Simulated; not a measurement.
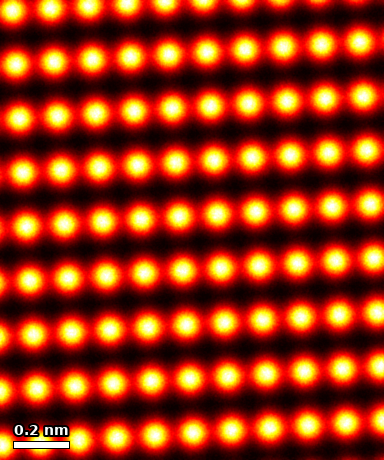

Dark-field STEM-like image of Co (Im-3m, No. 229). Simulation: incoherent imaging, intensity Z^1.8 per atom, probe width 0.89 Å, thin sample. The probe carries 15 % of its weight in a tail 2.5 times as wide. Shot noise was added. Model: the geometry relaxed with the program, DFT, revPBE, plane waves (420 eV) with PAW, scalar-relativistic; the starting structure was generated, so it need not be a known form of this composition.

```
Co
1.0
     2.79233    0.00000    0.00000
     0.00000    2.79233    0.00000
     0.00000    0.00000    2.79233
Co
2
Cartesian
  0.0000 0.0000 0.0000
  1.3962 1.3962 1.3962
```

Question: Along which zone axis is the crystal seen: [221], [111], [211] or [110]? (Directions equivalent by symmetry count as one.)

Answer: [110]. The projected cells are 0.66 × 1.97 Å, 90° for [221]; 2.28 × 2.28 Å, 120° for [111]; 0.81 × 1.97 Å, 90° for [211]; 1.40 × 1.97 Å, 90° for [110], and the image repeats as the [110] one does.

Run time: the revPBE relaxation behind this (2 atoms in its input) needed 5.3 s of wall time on 2 threads of Intel Xeon Platinum 8559C (Emerald Rapids). The host was shared, so the time is rough. The program was a development build.
